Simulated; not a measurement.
System: Hf, space group Fm-3m (No. 225).

Structure:
```
CELL_PARAMETERS angstrom
0.00000 2.18030 2.18030
2.18030 0.00000 2.18030
2.18030 2.18030 0.00000
ATOMIC_POSITIONS crystal
Hf 0.00000 0.00000 0.00000
```

Method: plane-wave DFT, scalar-relativistic PAW made under PBE with cores redone for the functional, no dispersion; the given relaxed cell is scaled uniformly, energy at zero smearing counts from the unscaled cell, pressure at the given Fermi-Dirac smearing is positive in compression. Level: LDA, no spin polarisation.

wave cutoff 420 eV; smearing width 0.1 eV; k mesh 14×14×14.

V(given) is 20.73 Å³/atom.

What does the calculation give for the energy change per atom and pressure against V/V(given)? The V/V(given) takes the values 0.88, 0.92, 0.96, 1.00, 1.04, 1.08, 1.12.

A third-order Birch–Murnaghan fit gives V0 = 20.73 Å³/atom, B0 = 116 GPa and B′ = 3.6. The energy change per atom is 131 meV at V/V(given) 0.88 and 91 meV at 1.12; the lowest computed point is at V/V(given) 1.00 (0 meV). The pressure falls from 18.76 GPa at V/V(given) 0.88 to −10.57 GPa at 1.12, and changes sign near 1.00.

```json
{"V/V(given)": "0.88", "energy change per atom (meV)": "131", "pressure (GPa)": "18.76"}
{"V/V(given)": "0.92", "energy change per atom (meV)": "54", "pressure (GPa)": "11.42"}
{"V/V(given)": "0.96", "energy change per atom (meV)": "13", "pressure (GPa)": "5.32"}
{"V/V(given)": "1.00", "energy change per atom (meV)": "0", "pressure (GPa)": "0.24"}
{"V/V(given)": "1.04", "energy change per atom (meV)": "11", "pressure (GPa)": "-4.01"}
{"V/V(given)": "1.08", "energy change per atom (meV)": "43", "pressure (GPa)": "-7.57"}
{"V/V(given)": "1.12", "energy change per atom (meV)": "91", "pressure (GPa)": "-10.57"}
```

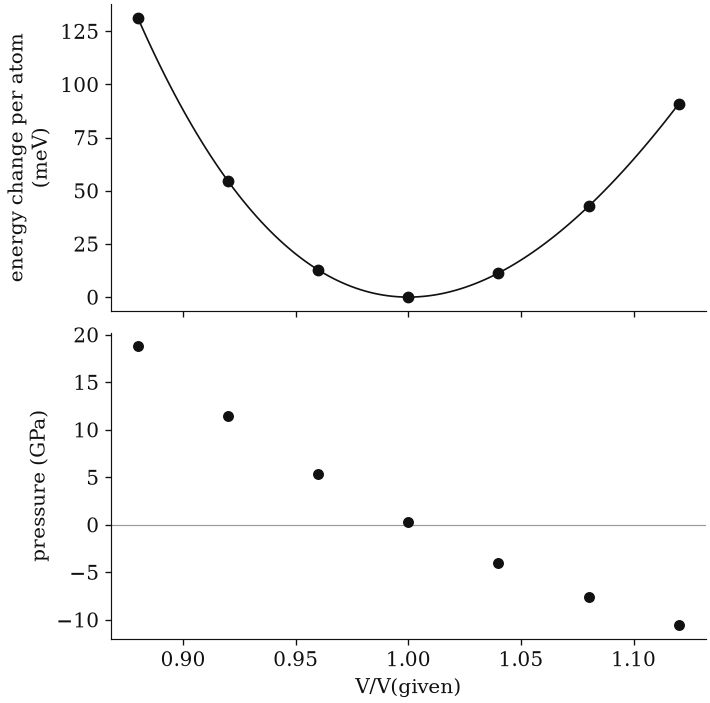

Timing: 7 timed runs behind this took 0.97 to 1.4 s of wall time each (median 1.3 s), on 2 threads (processor not recorded). The program was a development build.
